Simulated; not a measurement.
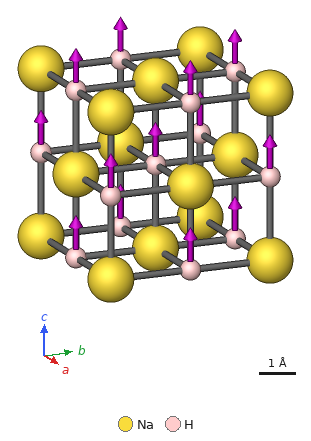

One vibrational mode of a crystal of NaH (a generated structure) at the zone centre. The purple arrows are the displacements of the atoms (eigenvector over the root of the mass), of arbitrary overall length and sign. Style: ball-and-stick. Shown: the conventional cell (4 times the calculation's cell), slightly off an axis. Lengths and directions refer to the drawn axes.

The calculation used an electronic-structure code, DFT PBE, scalar-relativistic, plane waves, PAW. Settings: plane-wave cutoff 420 eV; k-point mesh 8 × 8 × 8; occupations fixed; no spin polarisation.

Frequencies are those without the non-analytic (LO–TO) term.

> What mode is this, and where does it lie in the spectrum?

This is the T₁u mode (triply degenerate; one member of the set is drawn) at 61.2 meV, the only optical level, infrared-active by symmetry. The Na atoms hardly move; the H sublattice moves as a whole against them, along c; it stretches short H–Na bonds (2.42 Å); the kinetic energy is shared as H 96 %, Na 4 %. Its infrared intensity is 68 (D/Å)²/amu for the set. The value is the transverse one; the longitudinal partner lies at 890 cm⁻¹.

The PBE phonon run behind this took 76 s (wall time) on one thread of Arm Neoverse V1, with a peak memory of 0.52 GiB. Command: `dft run input.yaml --threads 1 --pin off --max-ram 2048MiB --backend cpu --events-out ev --progress --plain --runs-dir out`. The host was shared with other jobs. The program was a development build.
